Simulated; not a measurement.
System: CdS, space group P6_3/mmc (No. 194) (cell built by us, not taken from a database).

Input file:
```
crystal:
  lattice:
    - [3.8410415901, 0.0, 0.0]
    - [-1.9205207951, 3.326439594, 0.0]
    - [0.0, 0.0, 6.4452706107]
  atoms:
    - { symbol: Cd, position: [0.0, 0.0, 0.0] }
    - { symbol: Cd, position: [0.0, 0.0, 0.5] }
    - { symbol: S, position: [0.3333333333, 0.6666666667, 0.25] }
    - { symbol: S, position: [0.6666666667, 0.3333333333, 0.75] }
kpoints:
  mp_grid: { grid: [6, 6, 4] }
hamiltonian:
  xc: pbe
scf:
  occupations: { method: fixed }
dielectric: {}
```

Command:
```bash
dft run input.yaml --threads 2 --pin off --max-ram 2211MiB --backend cpu --events-out ev --progress --plain --runs-dir out
```

How it was computed, with an electronic-structure code: Born effective charges by linear response at the zone centre, in units of the proton charge, Cartesian axes of the given cell; DFT, PBE, plane waves, PAW. Level: PBE, no spin polarisation.

- periodic directions: 3
- potentials: PAW
- wave cutoff: 420 eV
- k mesh: 6×6×4

What does the calculation give for the mean Born effective charge of each atom? The cases: Cd 1; Cd 2; S 1; S 2.

All are equal in size, 2.94 e, and the charges add up to 0.00 e. Cd 1, Cd 2, S 1 and S 2 are equally anisotropic; for Cd 1: its diagonal components run from 2.87 to 3.10 e.

```tsv
atom	mean Born effective charge (e)	Born charge xx (e)	Born charge zz (e)
Cd 1	2.94	2.865	3.104
Cd 2	2.94	2.865	3.104
S 1	-2.94	-2.865	-3.104
S 2	-2.94	-2.865	-3.104
```

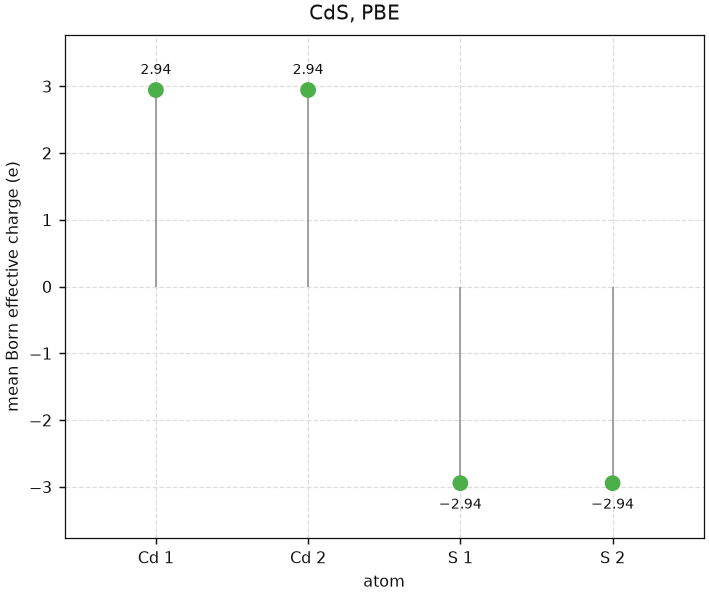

The run behind this (4 atoms in its input) needed 2.2 min of wall time on 2 threads of Arm Neoverse V1, with a peak memory of 0.89 GiB. The host was shared with other jobs. The program was a development build.
